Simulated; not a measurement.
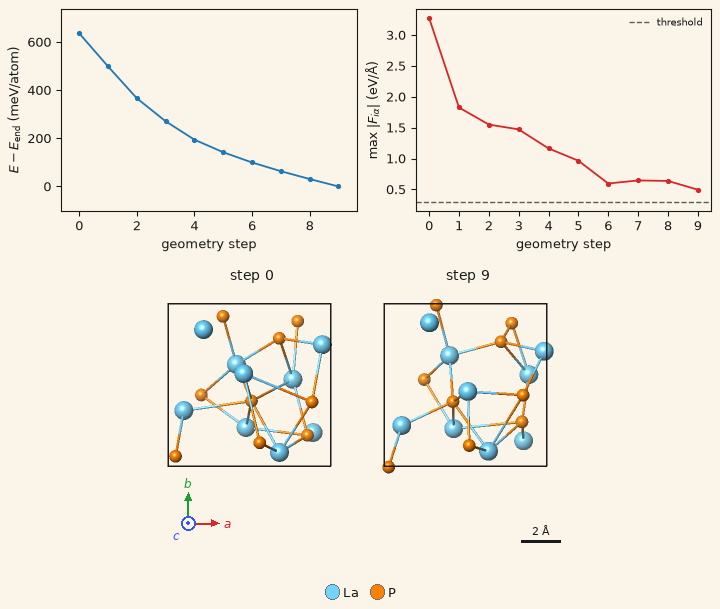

First and last geometry of a relaxation of an amorphous cell of composition LaP (coarse preliminary run), with the history of the run. Style: ball-and-stick. Shown: the cell of the calculation, along the c axis.

Theory: DFT PBE, scalar-relativistic, plane waves, PAW. Set-up: plane-wave cutoff 420 eV; k-point mesh 1 × 1 × 1; occupations gaussian; smearing width 0.1 eV; no spin polarisation; atoms relaxed in a fixed cell; force threshold 0.3 eV/Å; at most 10 steps.

> What do the curves and the structures tell?

The relaxation stopped without meeting its thresholds, so the last structure isn't shown to be converged. It used up its limit of 10 steps. Over 9 geometry steps the energy falls by 636 meV per atom. Largest force component: 3.3 eV/Å at the start, 0.5 eV/Å at the end. The largest move is that of a La atom, 1.09 Å roughly along [3 1 −1]. Largest moves by element: La 1.09 Å, P 0.91 Å. The cell stays as it was. Some distances before and after: La–La 3.515 → 4.851 Å, La–P 3.304 → 4.613 Å, La–La 3.240 → 4.514 Å, La–P 3.941 → 5.197 Å. New bonds form: La–P (4.12 → 3.05 Å). Bonds break: La–P (3.30 → 4.61 Å). Among the angles between lasting bonds that change: P–La–P 149.8° → 108.7°, La–P–La 168.1° → 127.6°, La–P–La 73.8° → 111.3°. Cost: 14 s on 8 threads of Arm Neoverse V1, with other jobs on the host, peak memory 0.62 GiB.

| step | E − E(0), meV/atom | largest force component, eV/Å |
| --- | --- | --- |
| 0 | 0.00 | 3.2764 |
| 1 | -137.61 | 1.8269 |
| 2 | -269.81 | 1.5504 |
| 3 | -365.51 | 1.4719 |
| 4 | -441.93 | 1.1641 |
| 5 | -494.18 | 0.9648 |
| 6 | -536.64 | 0.5960 |
| 7 | -572.86 | 0.6453 |
| 8 | -605.33 | 0.6375 |
| 9 | -636.24 | 0.4961 |

Limits of the set-up: the periodic images lie only 8.5 Å apart, so the values are limited by the cell's size.
